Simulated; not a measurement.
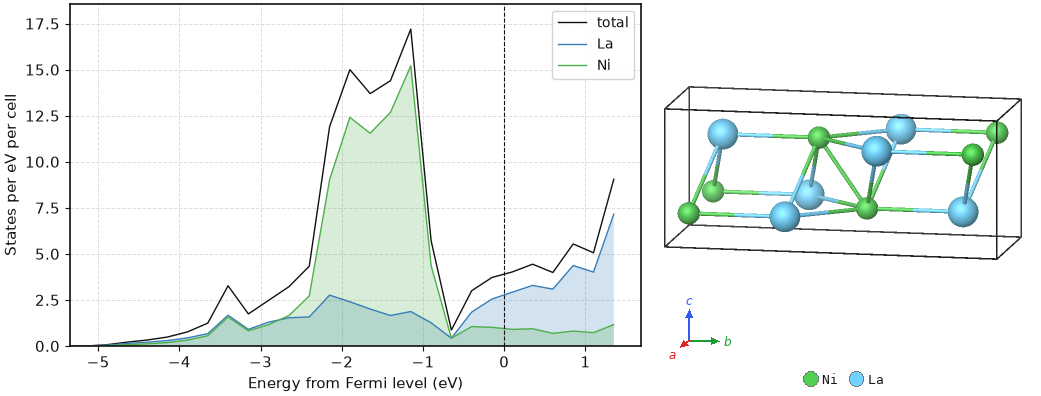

Write a caption that states what the plot shows.

Density of states of LaNi, space group Cmcm, 4 atoms in the cell, beside the structure. Method: DFT with PBE, PAW plane waves, no spin polarisation, 9×9×8 k mesh, 420 eV cutoff. Energies are counted from the Fermi level. The partial curves are projected on Löwdin-orthogonalised atomic shells.

It is a metal. The density of states at the Fermi level is about 3.9 per eV and cell (mean within 0.25 eV), or 0.97 per atom. By projected weight, the states within 0.3 eV of the Fermi level are La (75 %) and Ni (25 %).

The run has no spin polarisation, so a magnetic state may lie lower. The structure was built from a prototype or by substitution, so it need not be a known phase.

The run behind this (4 atoms in its input) took 51 s of wall time on one thread (processor not recorded). The program was a development build.
